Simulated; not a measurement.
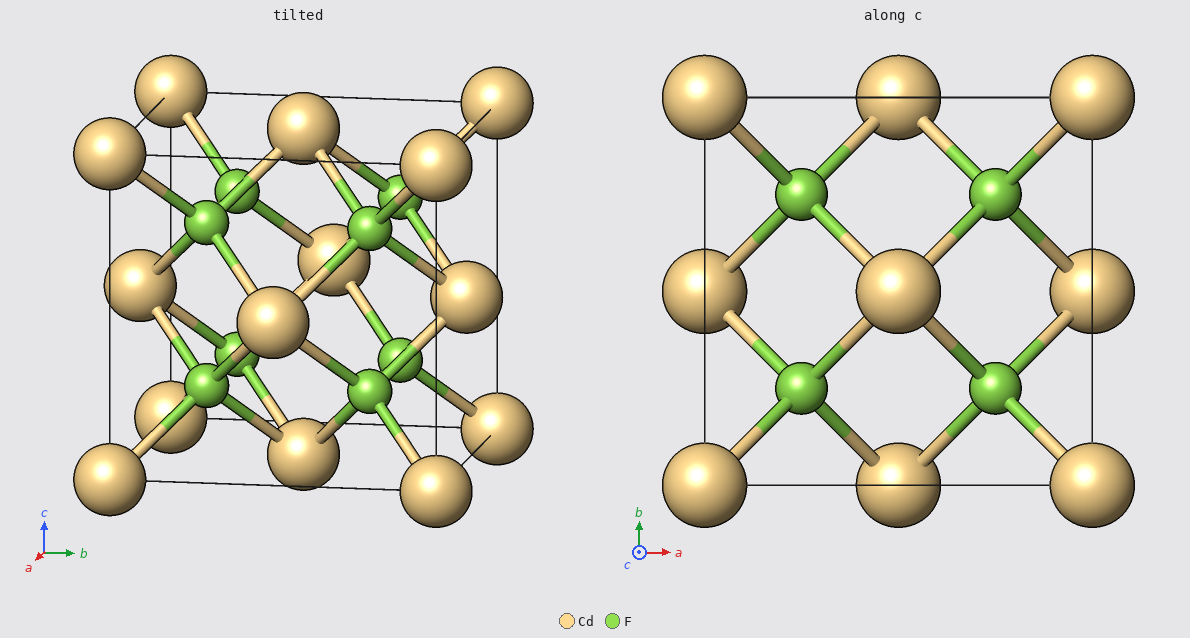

Ball-and-stick drawing of the structure, looking slightly off an axis and along the c axis. Thin lines show the conventional unit cell, with boundary atoms drawn in all their periodic places.

CdF₂, fluorite (CaF₂ type), space group Fm-3m (No. 225), a = 5.388 Å, b = 5.388 Å, c = 5.388 Å, α = 90.00°, β = 90.00°, γ = 90.00°. Starting structure: a structure type filled with these elements by a generator (whether the compound takes this form wasn't checked). Earlier steps of the study may have refined or changed the cell and positions. It was the input of a calculation with the program.

This one geometry was computed with an electronic-structure code (DFT, plane waves, PAW) at three levels of theory: PBE, HSE06 and r2SCAN. It was relaxed beforehand with r2SCAN.

**Which level gives the highest pressure at this volume, and what does that say about its equilibrium volume?**

Highest: PBE (5.4 GPa), which points to the largest equilibrium volume. Lowest, with the smallest volume: r2SCAN (0.0 GPa). Levels within 0.5 GPa of each other can't be told apart.

**How does the band gap change with the level of theory?**

PBE: a gap of 3.10 eV, indirect; r2SCAN: a gap of 3.79 eV, indirect; HSE06: a gap of 5.21 eV, indirect.

**Collect the results in a table.**

| level | cutoff (eV) | k-mesh of the run's cell | gap (eV) | pressure (GPa) |
| --- | --- | --- | --- | --- |
| PBE | 420 | 8×8×8 | 3.10 | 5.4 |
| HSE06 | 420 | 6×6×6 | 5.21 | 1.7 |
| r2SCAN | 500 | 8×8×8 | 3.79 | 0.0 |

Gaps are taken on the k-mesh, the band path or extra points of each run.

Wall time of the runs with 3 atoms in the input: PBE single point, 1.3 s; r2SCAN single point, 2.6 s; HSE06 single point, 36 s. They ran on 4 threads of Arm Neoverse N1. Launch command: `dft run input.yaml --threads 4 --pin off --max-ram 4608MiB --backend cpu --events-out ev --progress --plain --runs-dir out`. Each time covers all that its run computed. The hosts were shared, and the program was a development build.
